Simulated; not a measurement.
## Single-point calculation of SnO2 (part 1 of 2)

System: SnO2 (P4₂/mnm, 6 atoms in the cell).
Method: DFT, r2SCAN, paw_fr, spin-orbit coupling.

The structure was built on a prototype by a generator; it need not be a known phase.

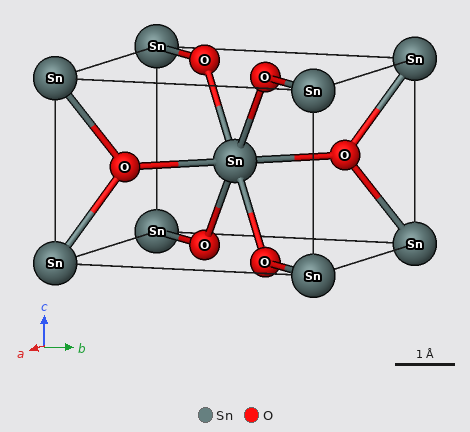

Figure 1. The structure (ball-and-stick view of the cell of the calculation, seen slightly off an axis). An atom can appear more than once, as a periodic image. Near neighbours in the periodic cell (some may lie outside the picture): Sn has 6 O at 2.06 to 2.07 Å; O has 3 Sn at 2.06 to 2.07 Å.

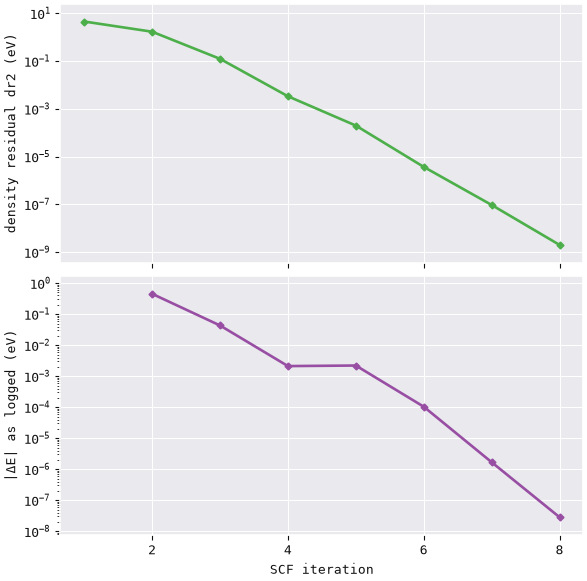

Figure 2. Convergence of the self-consistent field: density residual dr2 and size of the energy change against the SCF iteration. The residual falls at every step.

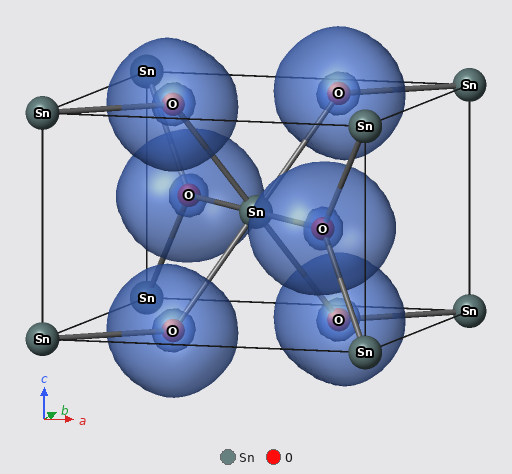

Figure 3. Isosurface of the electron localisation function at 0.6 (blue), seen slightly off an axis. Core shells and regions of very low density are left out. Sticks mark near contacts. The outline is the cell set on symmetry axes. Values along some short contacts: Sn–O (2.06 Å): the ELF is about 0.25 at the midpoint. The plotted fields are those of the smooth pseudo-waves, so they aren't physical inside the PAW spheres.

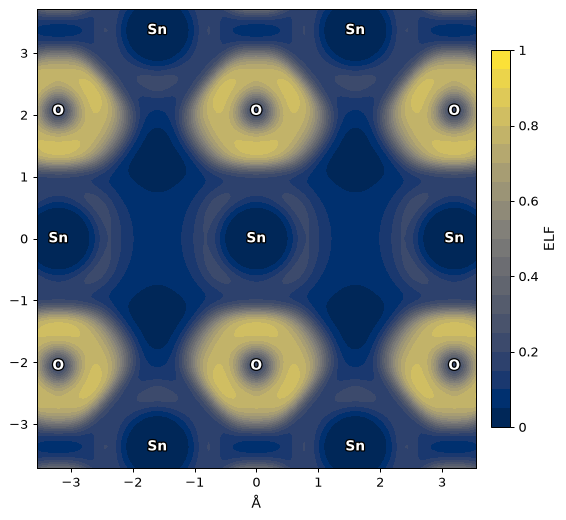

Figure 4. Electron localisation function on the (11̄0) plane of the conventional cell. The section cuts through Sn and O sites. Sn–O (2.06 Å): the ELF is about 0.25 at the midpoint.

The input that produced these results follows, with the program's output.

**Input file**
```yaml
crystal:
  lattice:
    - [4.7602402987, 0.0, 0.0]
    - [0.0, 4.7602402987, 0.0]
    - [0.0, 0.0, 3.2007837667]
  atoms:
    - { symbol: Sn, position: [0.0, 0.0, 0.0] }
    - { symbol: Sn, position: [0.5, 0.5, 0.5] }
    - { symbol: O, position: [0.3059140393, 0.3059140393, 0.0] }
    - { symbol: O, position: [0.8059140393, 0.1940859607, 0.5] }
    - { symbol: O, position: [0.1940859607, 0.8059140393, 0.5] }
    - { symbol: O, position: [0.6940859607, 0.6940859607, 0.0] }
basis:
  ecutwfc: 500
  ecutrho_ratio: 4
kpoints:
  mp_grid: { grid: [6, 6, 10] }
hamiltonian:
  xc: r2scan
  pseudopotentials: { kind: paw_fr }
scf:
  occupations: { method: gaussian, width: 0.05 }
  convergence: { dr2_threshold: 1.0e-08 }
output:
  forces: true
  stress: true
  write_density: true
  write_potential: true
  elf: true
  volumetric_format: npy
magnetization:
  noncollinear: true
  spin_orbit: true
```

Launched with:
```bash
dft run input.yaml --threads 4 --pin off --max-ram 7168MiB --backend cpu --events-out ev --progress --plain --runs-dir out
```

**What the program printed**
```
Warning: output.stress: scf.convergence.dr2_threshold = 1e-8 eV is looser than the 6e-10 eV advised for a printed stress (1e-10 eV for each atom of the cell: 6). What an SCF threshold leaves in a stress goes as its square root, and in the free energy as the threshold itself, and one threshold admits the most on a small cell: of the crystals measured, under no hybrid functional and no lock of the moments, on runs that ended without the residual-converged pass, on stresses that held no estimate of that error, the worst erred by over 100 MPa in a component at 1e-7 eV an atom and by under 5 at 1e-10. Set scf.convergence.dr2_threshold to 6e-10 eV or tighter. The threshold is an SCF's pass mark: one that does not reach it within its budget of iterations ends unconverged, or closes short of it on a stop that the run arms, and scf.convergence.dr2_threshold's page says what that costs each kind of run
Engine: dft, x86_64-unknown-linux-gnu
Pseudopotentials: kind: paw_fr
Pseudopotential: Sn, paw_fr, valence charge 14, recommended cutoff 500 eV (meta_gga), Sn.paw#standard-fr
Pseudopotential: O, paw_fr, valence charge 6, recommended cutoff 500 eV (meta_gga), O.paw#standard-fr
Functional definition: r2SCAN
  parameter k0 = 0.174
  parameter k1 = 0.065
  parameter a1 = 4.9479
  exchange = r2scan_x(k0 = k0, k1 = k1, a1 = a1)
  correlation = r2scan_c
non-collinear run that drives no moment, with spin-orbit: no starting moment large enough to seed its density (crystal.atoms[].spin), no starting occupations that ask for one, no magnetisation constraint and no magnetic field, so the semilocal B_xc is pinned to zero
Crystal: 6 atoms, lattice volume = 72.529 Å³
Basis set: ecut = 500 eV, 1867 PW (Γ), exchange–correlation on 144×144×96 points (64 copies of the dense FFT grid, shifted against one another)
Bands: 64, of which v1, the nominal top of the filled ones, is band 52 counted from 1 (51 counted from 0)
Symmetry: 16 space group operations + 16 with time reversal
Magnetic group: BNS 136.496 (UNI 1156), of the structure as read, at distance tolerance 4.2e-5 Å
k-points: 60 of 360
Projection manifold: j_resolved (fully-relativistic pseudo-atomic orbitals)
Non-local potential: Sn, projectors of the file, l = 0: 2, l = 1: 4, l = 2: 4, l = 3: 4
Non-local potential: O, projectors of the file, l = 0: 2, l = 1: 4, l = 2: 2
PAW form: soft (Blöchl's): semilocal exchange-correlation on the pseudo side does not see the compensation charge
PAW frozen core: Sn, regenerated for the run's functional (the file was generated under x = pbe(κ = 0.804, μ = 0.2195149727645171), c = pbe(β = 0.06672455060314922))
PAW frozen core: O, regenerated for the run's functional (the file was generated under x = pbe(κ = 0.804, μ = 0.2195149727645171), c = pbe(β = 0.06672455060314922))
PAW one-centre angular grid: Sn, 590 points (default); XC on 273 of its mesh's 2787 points in the sphere
PAW one-centre angular grid: O, 302 points (default); XC on 160 Gauss nodes
Initial density: superposition of atomic densities (chi_scale 0.1, normalization cell, long waves kept (reshape's long-wave potential 0.00 eV rms))
Initial wavefunctions: pseudopotential atomic-orbital guess
Functional: x = r2scan, c = r2scan; τ floored in thin density (d = 2e-4 eV/Å³)
SCF iter   1: F=—  HF=-14332.352146 eV  |F-HF|=—  |Δ(HF+E_count)|=         —  Δρ=9.26e-2  dr2=4.57e0  dr2_τ=1.49e-1  dr2_m=0.00e0 (ungated)  ethr=3.10e-3  |M|=0.00e0 ∫|m|=0.00e0 μB  |m|>n=0.0e0 m-floor=0.0e0 τ_xc=0.0e0  β_m=0.30  ⟨swp⟩=6.2  Hψ=9128  notcnv=0  defer=62
preconditioner: auto → Resta (q_TF=auto, 2.581 Å⁻¹)  ε∞=3.2  [insulator: Δε(μ)=2.078 eV  Ē_g=21.103 eV  σ=0.050 eV  W_gap=1.00  n_scr=18 (ndim 8)  ℏωp=31.4 eV  f_vac=0.000  D(μ)=0.00/eV (n_scr^D=0)  ε∞_Penn≈3.2]
spin=Noncollinear: Resta preconditioning applied to the charge; magnetization (m_x, m_y, m_z) channels mix plain (no charge-response kernel on spin).
SCF iter   2: F=—  HF=-14331.899275 eV  |F-HF|=—  |Δ(HF+E_count)|=   4.53e-1  Δρ=6.09e-2  dr2=1.71e0  dr2_τ=1.35e-2  dr2_m=0.00e0 (ungated)  ethr=3.10e-3  |M|=0.00e0 ∫|m|=0.00e0 μB  |m|>n=0.0e0 m-floor=0.0e0 τ_xc=0.0e0  β_m=0.52  ⟨swp⟩=2.7  Hψ=3176  notcnv=0  defer=392
SCF iter   3: F=—  HF=-14331.856111 eV  |F-HF|=—  |Δ(HF+E_count)|=   4.32e-2  Δρ=1.67e-2  dr2=1.25e-1  dr2_τ=3.37e-3  dr2_m=0.00e0 (ungated)  ethr=3.10e-3  |M|=0.00e0 ∫|m|=0.00e0 μB  |m|>n=0.0e0 m-floor=0.0e0 τ_xc=0.0e0  β_m=0.62  ⟨swp⟩=3.0  Hψ=3449  notcnv=0  defer=392
SCF iter   4: F=—  HF=-14331.853996 eV  |F-HF|=—  |Δ(HF+E_count)|=   2.12e-3  Δρ=3.09e-3  dr2=3.38e-3  dr2_τ=1.40e-4  dr2_m=0.00e0 (ungated)  ethr=2.41e-4  |M|=0.00e0 ∫|m|=0.00e0 μB  |m|>n=0.0e0 m-floor=0.0e0 τ_xc=0.0e0  β_m=0.76  ⟨swp⟩=3.0  Hψ=3352  notcnv=0  defer=392
SCF iter   5: F=—  HF=-14331.856207 eV  |F-HF|=—  |Δ(HF+E_count)|=   2.21e-3  Δρ=6.09e-4  dr2=2.00e-4  dr2_τ=3.07e-6  dr2_m=0.00e0 (ungated)  ethr=6.50e-6  |M|=0.00e0 ∫|m|=0.00e0 μB  |m|>n=0.0e0 m-floor=0.0e0 τ_xc=0.0e0  β_m=0.88  ⟨swp⟩=2.0  Hψ=2358  notcnv=0  defer=392
SCF iter   6: F=—  HF=-14331.856310 eV  |F-HF|=—  |Δ(HF+E_count)|=   1.04e-4  Δρ=9.05e-5  dr2=3.72e-6  dr2_τ=1.31e-7  dr2_m=0.00e0 (ungated)  ethr=3.84e-7  |M|=0.00e0 ∫|m|=0.00e0 μB  |m|>n=0.0e0 m-floor=0.0e0 τ_xc=0.0e0  β_m=0.94  ⟨swp⟩=2.4  Hψ=2622  notcnv=0  defer=392
SCF iter   7: F=—  HF=-14331.856312 eV  |F-HF|=—  |Δ(HF+E_count)|=   1.69e-6  Δρ=1.24e-5  dr2=9.46e-8  dr2_τ=1.76e-9  dr2_m=0.00e0 (ungated)  ethr=7.15e-9  |M|=0.00e0 ∫|m|=0.00e0 μB  |m|>n=0.0e0 m-floor=0.0e0 τ_xc=0.0e0  β_m=0.97  ⟨swp⟩=2.0  Hψ=2683  notcnv=0  defer=392
SCF iter   8: F=-14331.856312 eV  HF=-14331.856312 eV  |F-HF|=1.60e-10  |Δ(HF+E_count)|=   2.85e-8  Δρ=1.78e-6  dr2=2.01e-9  dr2_τ=3.51e-11  dr2_m=0.00e0 (ungated)  ethr=1.92e-11  |M|=0.00e0 ∫|m|=0.00e0 μB  |m|>n=0.0e0 m-floor=0.0e0 τ_xc=0.0e0  ⟨swp⟩=17.5  Hψ=14725  notcnv=0
SCF 1 converged in 8 iterations: F = -14331.856312 eV  dr2 = 2.01e-9
  greatest PAW one-centre occupation: 0.995 electrons in one spin orbital (limit 2), on the Sn atom at site 1 (counted from 0), in its partial waves of l = 2
SCF converged after 8 iterations
Magnetization: |M| = 0.0000 μB,  M = (+0.0000, +0.0000, +0.0000) μB
Absolute magnetization: 0.0000 μB (∫|m|)
  site 0: m = (+0.0000, +0.0000, +0.0000) μB, |m| = 0.0000 μB  (R = 0.85 Å)
  site 1: m = (+0.0000, +0.0000, +0.0000) μB, |m| = 0.0000 μB  (R = 0.85 Å)
  site 2: m = (+0.0000, +0.0000, +0.0000) μB, |m| = 0.0000 μB  (R = 0.85 Å)
  site 3: m = (+0.0000, +0.0000, +0.0000) μB, |m| = 0.0000 μB  (R = 0.85 Å)
  site 4: m = (+0.0000, +0.0000, +0.0000) μB, |m| = 0.0000 μB  (R = 0.85 Å)
  site 5: m = (+0.0000, +0.0000, +0.0000) μB, |m| = 0.0000 μB  (R = 0.85 Å)
Free energy (F): -14331.856312 eV
Harris-Foulkes:  -14331.856312 eV  (|F-HF|=1.60e-10)
Internal energy: -14331.856312 eV  (E = F + TS)
E sigma→0 (E₀):  -14331.856312 eV
Fermi energy:    9.762752 eV
--- Per-component energies (eV) ---
  E_band       = -164.870393
  E_kinetic    = 1085.957603
  E_local      = -2885.515960  (includes V_loc(G=0)·N_el)
  E_nonlocal   = 131.865483
  E_hartree    = 1501.935308
  E_xc         = -1036.336089
  E_vxc        = -622.801819  (∫ρ·V_xc dr)
  E_paw        = -8965.834764  (= ΣΔE_a)
  E_vpaw       = -917.565137  (= ΣTr[D̂ρ^β])
  E_aug_tail   = 0.003911  (compensation charges beyond the density's cutoff)
  E_vtau       = 39.315101  (kinetic-family band-sum trace: ∫τ·v_τ [+ j·A + Jᵃ·Aᵃ] dr)
  E_ewald      = -4165.295265
  E_core_change = 1.363462  (= ΣΔE_core)
  E_smearing   = -0.000000  (= −TS)
  E_closure    = 0.000000  (closes the sum)
  Σ components = -14331.856312   (vs F -14331.856312, Δ=0.00e0)
```

Timing: the run behind this (6 atoms in its input) took 26 s of wall time on 4 threads of Intel Xeon Platinum 8488C (Sapphire Rapids), with a peak memory of 1.2 GiB. The host was shared, so the time is rough. The program was a development build.
